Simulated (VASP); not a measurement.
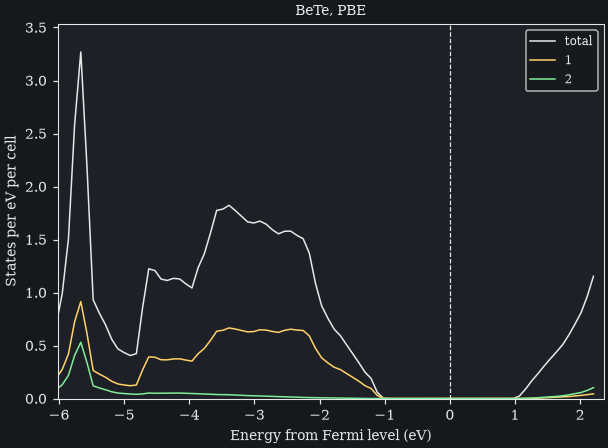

Density of states. Energies are counted from the Fermi level. The partial curves are projected inside the PAW spheres; the rest of the total lies in parts that aren't drawn and between the spheres.

System: zincblende BeTe, space group F-43m (No. 216), 2 atoms in the primitive cell; cubic a = 5.669 Å.

Computed with VASP 6.6.1: PBE, VASP PAW PBE potentials, release 64 (Be, Te), no spin polarisation, no spin-orbit coupling, 7×7×7 k mesh in the self-consistent step, 520 eV cutoff, Gaussian smearing of 0.03 eV.

The numbered curves are projections. Which is which? The candidates: Be s, Te p.

1 is Te p; 2 is Be s.

Is there a gap at the Fermi level, and how wide?

There is a gap; over the k points computed it is 2.04 eV.

The density of states was taken on a 11×11×11 mesh with the tetrahedron method. Spin-orbit coupling is left out, which matters for Te. LDA, GGA and most meta-GGA functionals understate gaps.

The VASP run behind this (2 atoms in its input) took 19 s (wall time) on one MPI rank of Intel Xeon Platinum 8259CL (Skylake/Cascade Lake). The command was `mpirun -np 1 vasp_std > vasp.out`. The host was shared with other jobs.
